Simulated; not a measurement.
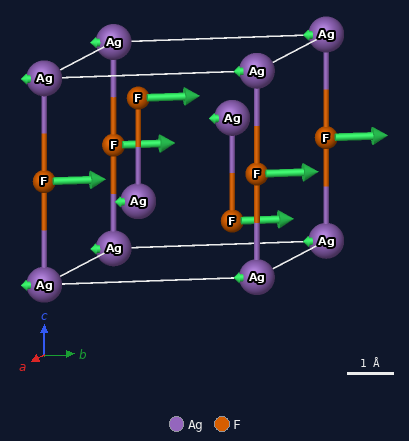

Lattice vibrations of solid AgF (a generated structure), at the zone centre. The optical levels lie at 42 (×2), 308 cm⁻¹. One mode is drawn. Displacements are drawn as green arrows; their common scale and sign are arbitrary. Style: ball-and-stick. Shown: the conventional cell (3 times the calculation's cell), slightly off an axis. Lengths and directions refer to the drawn axes.

Method: DFT PBE, scalar-relativistic, plane waves, PAW. Settings: plane-wave cutoff 420 eV; k-point mesh 18 × 18 × 18; occupations fermi dirac; smearing width 0.15 eV; no spin polarisation.

The frequencies depend somewhat on the k-mesh and the smearing.

> To which level does it belong?

The level at 42 cm⁻¹. This is the E_u mode (doubly degenerate; one member of the set is drawn), the lowest optical level, infrared-active by symmetry. The F sublattice moves against the Ag sublattice, along b; the Ag–F bond lengths don't change to first order, so for these it is a bending, tilting or sliding motion; the kinetic energy is shared as F 85 %, Ag 15 %. In this calculation the crystal has no gap, so free carriers would screen its infrared response.

Timing: the PBE phonon run behind this took 5.9 min (wall time) on one thread of Intel Xeon Platinum 8488C (Sapphire Rapids), with a peak memory of 1.6 GiB. The command was `dft run input.yaml --threads 1 --pin off --max-ram 2048MiB --backend cpu --events-out ev --progress --plain --runs-dir out`. The host was shared, and the program was a development build.
